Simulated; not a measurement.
System: Rh.

Computed with an electronic-structure code: a formula put on the sites of a structure type, uncorrected energy per atom over the elements' standard states (H N O F Cl as gases), plane-wave PAW DFT, cell and atoms relaxed at 0 K and 0 GPa, spin start parallel or as listed, metals to 4 meV/atom. Level: PBEsol, no spin polarisation.

wave cutoff 420 eV.

The names give the starting types; a cell can relax into another structure.

Predict the energy above the element's standard state of each starting structure type. The cases: indium (bct); grey arsenic (A7); bcc; simple hexagonal; beta-tungsten (A15); alpha-gallium type; alpha-mercury type; simple cubic.

The same space group, volume and energy are reached by indium (bct) and alpha-mercury type (No. 225); and by simple cubic and grey arsenic (A7) (No. 221). The lowest are indium (bct) and alpha-mercury type, which are equal within what the calculation resolves; the next, beta-tungsten (A15), is 0.333 eV/atom higher.

```csv
starting structure type,energy above the element's standard state (eV/atom),volume per atom (Å³),final space group number
indium (bct),-0.001,13.50,225
grey arsenic (A7),0.891,15.61,221
bcc,0.390,13.89,229
simple hexagonal,0.551,14.69,191
beta-tungsten (A15),0.332,13.97,223
alpha-gallium type,0.395,14.84,139
alpha-mercury type,-0.001,13.50,225
simple cubic,0.891,15.61,221
```

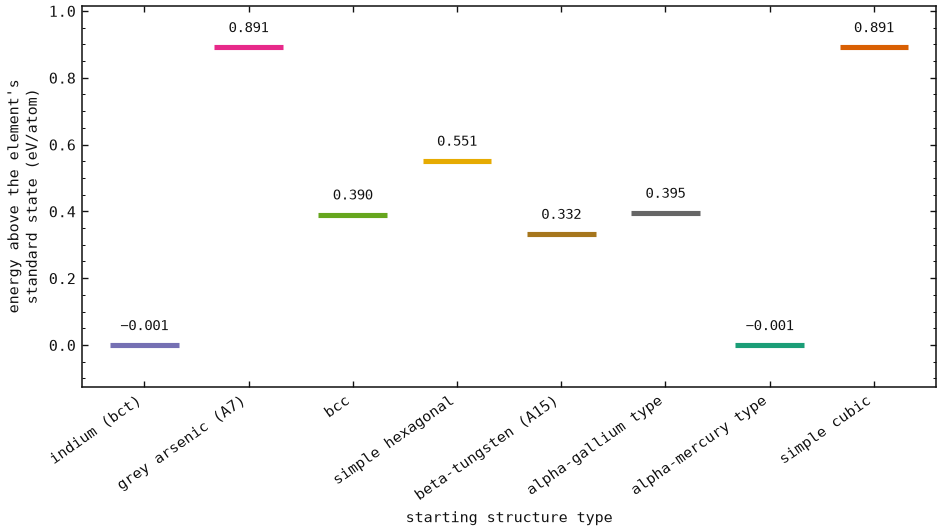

Run times: 8 timed runs behind this (PBEsol cell relaxation) needed 19 s to 7.3 min of wall time each (median 37 s), on one thread (processor not recorded). The program was a development build.
